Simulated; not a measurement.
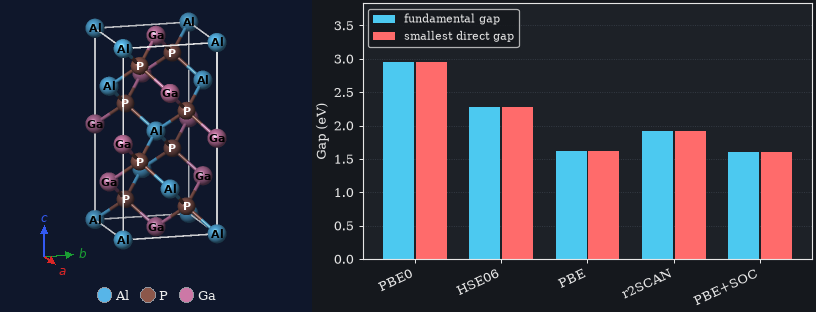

Gaps of AlGaP2, space group I-42d (No. 122), 8 atoms in the cell, at several levels of theory on one cell (plane waves and PAW; edges over the mesh and the special points).

**How does the gap depend on the level, and does its kind change?**

In rising order: PBE+SOC 1.60 eV, PBE 1.62 eV, r2SCAN 1.91 eV, HSE06 2.28 eV and PBE0 2.95 eV. It is direct at every level.

Cost: 5 timed runs behind this (inputs of 8 atoms) needed 11 s to 2.3 min of wall time each (median 37 s), on 4 threads of Arm Neoverse V1. The hosts were shared with other jobs. The program was a development build.
